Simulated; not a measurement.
**P: density, localisation and related maps**

The calculation's input:

```
crystal:
  lattice:
    - [-2.3381786857, 2.3381786857, 2.3381786857]
    - [2.3381786857, -2.3381786857, 2.3381786857]
    - [2.3381786857, 2.3381786857, -2.3381786857]
  atoms:
    - { symbol: P, position: [0.0, 0.5, 0.5] }
    - { symbol: P, position: [0.5, 0.0, 0.5] }
    - { symbol: P, position: [0.5, 0.5, 0.0] }
basis:
  ecutwfc: 420
kpoints:
  mp_grid: { grid: [14, 14, 14] }
hamiltonian:
  xc: pbe
scf:
  occupations: { method: gaussian, width: 0.1 }
output:
  forces: true
  stress: true
  eigenvalues: true
  write_density: true
  write_potential: true
  elf: true
  volumetric_format: npy
relax:
  adjacent_minimum: "off"
  f_tol: 0.01
  max_steps: 80
  cell: { stress_tol: 0.05 }
```

Command:

```sh
dft run input.yaml --threads 1 --pin off --max-ram 2560MiB --backend cpu --events-out ev --progress --plain --runs-dir out
```

Below, planes, directions and counts refer to the conventional cell (a = 4.67 Å, b = 4.67 Å, c = 4.67 Å, α = 90.00°, β = 90.00°, γ = 90.00°).

Space group Im-3m; a structure generated by program, which may or may not match a known phase; computed without spin polarisation.

Method: DFT PBE, scalar-relativistic, plane waves, PAW.

Core electrons are frozen (PAW), and the valence fields are smoothed inside the atomic spheres.

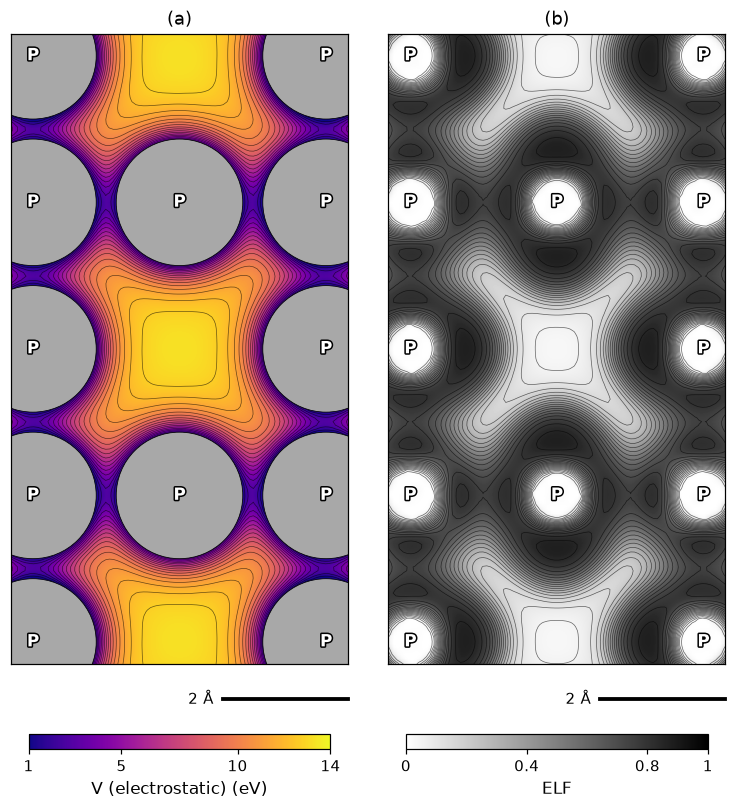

Figure 1. (a) electrostatic potential energy of an electron; (b) ELF on the (001) plane of the conventional cell. Grey discs cover the atomic cores in the potential map.

Question: Interpret the plot.

Answer: Atoms in the plane: P.
P–P (2.34 Å): the ELF peaks at about 0.80 between the atoms.
Outside the cores the potential energy rises away from the atoms and is highest about 2.3 Å from the nearest atoms; its zero is arbitrary.

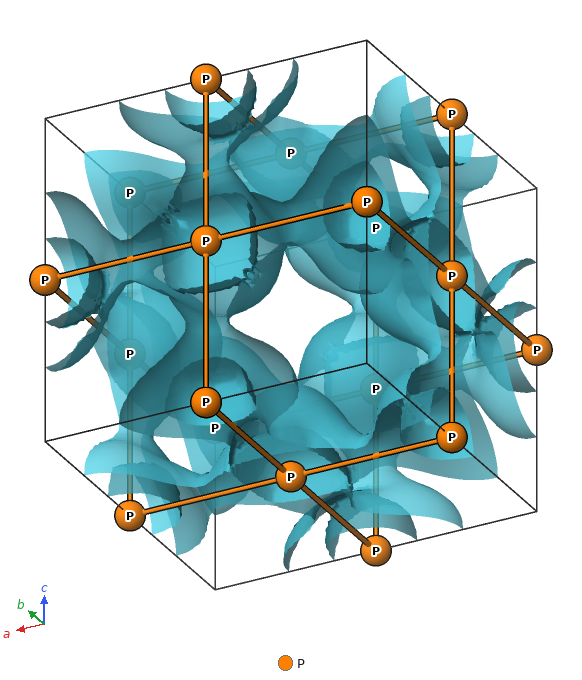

Figure 2. Isosurface of the ELF at 0.7 (cyan), seen at an oblique angle. Only the valence region is drawn (cores and ρ < 0.01 e/Å³ removed). Sticks mark near contacts.

Question: Describe the localisation domains.

Answer: The ELF exceeds this value in one network that runs through the whole crystal, counted in one cell of 6 atoms. Regions shared between cells count once. There are no localised bonds or lone pairs at this value.

Question: Does the calculation make it a metal, or give it a gap?

Answer: It has no gap at the Fermi level in this calculation.

Time and hardware: the PBE cell relaxation behind this (3 atoms in its input) took 33 s on one thread of Intel Xeon at 2.5 GHz (Skylake/Cascade Lake), with a peak memory of 0.39 GiB. The host was shared, so the time is rough. The program was a development build.
